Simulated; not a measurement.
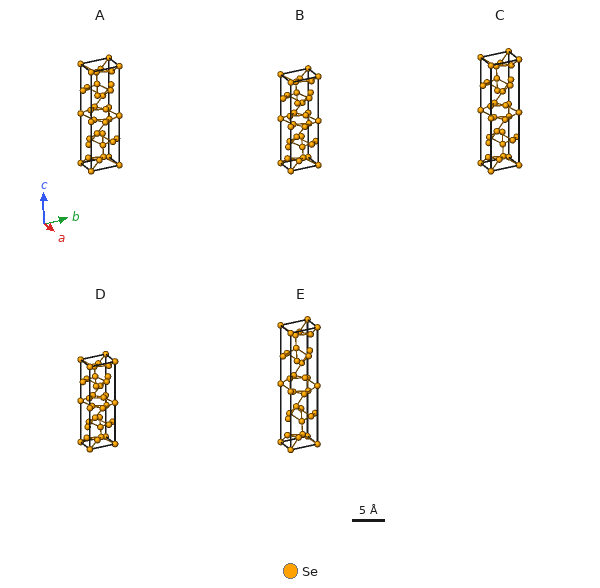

5 geometries from one relaxation of crystalline Se (a generated structure, set up in R-3c) (coarse preliminary run), in shuffled order. A ball-and-stick model of the conventional cell (3 times the calculation's cell), seen slightly off an axis. Lengths and directions refer to the drawn axes.

The calculation used an electronic-structure code, DFT PBE, scalar-relativistic, plane waves, PAW. (plane-wave cutoff 420 eV; k-point mesh 6 × 6 × 6; occupations gaussian; smearing width 0.1 eV; no spin polarisation; cell and atoms relaxed; force threshold 0.04 eV/Å; at most 70 steps)

Question: Put them in the order of the run, from the start to the converged end.

Answer: D, B, A, C, E. They are steps 0, 2, 5, 9, 14, at +932 meV per atom, +134 meV per atom, +37.1 meV per atom, +13.9 meV per atom relative to the last. After 12 accepted moves (14 points after the start) the energy has fallen by 932 meV per atom. Largest force component: 0.94 eV/Å at the start, 0.0063 eV/Å at the end. Pressure: 52.56 GPa at the start and 0.11 GPa at the end. At 2 points the geometry stayed and the basis and grid were re-selected for the new cell (energy shift of 11.8 meV per atom at most each time). The largest moves relative to the cell, 0.026 Å, are those of Se atoms. The volume changes by +62.3 %, with a = b 5.722 → 6.127 Å (+7.1 %), c 13.564 → 19.205 Å (+41.6 %). Some distances before and after: Se–Se 2.801 → 3.660 Å, Se–Se 3.164 → 3.993 Å, Se–Se 2.485 → 2.874 Å, Se–Se 2.405 → 2.530 Å. Bond angles that change, for instance: Se–Se–Se 79.1° → 88.0°, Se–Se–Se 100.9° → 92.0°, Se–Se–Se 147.7° → 142.3°. The space group stays R-3c (No. 167).

The PBE cell relaxation behind this (8 atoms in its input) needed 7.9 min of wall time on one thread of Arm Neoverse V1, with a peak memory of 0.68 GiB. Command: `dft run input.yaml --threads 1 --pin off --max-ram 2560MiB --backend cpu --events-out ev --progress --plain --runs-dir out`. The host was shared, so the time is rough. The program was a development build.
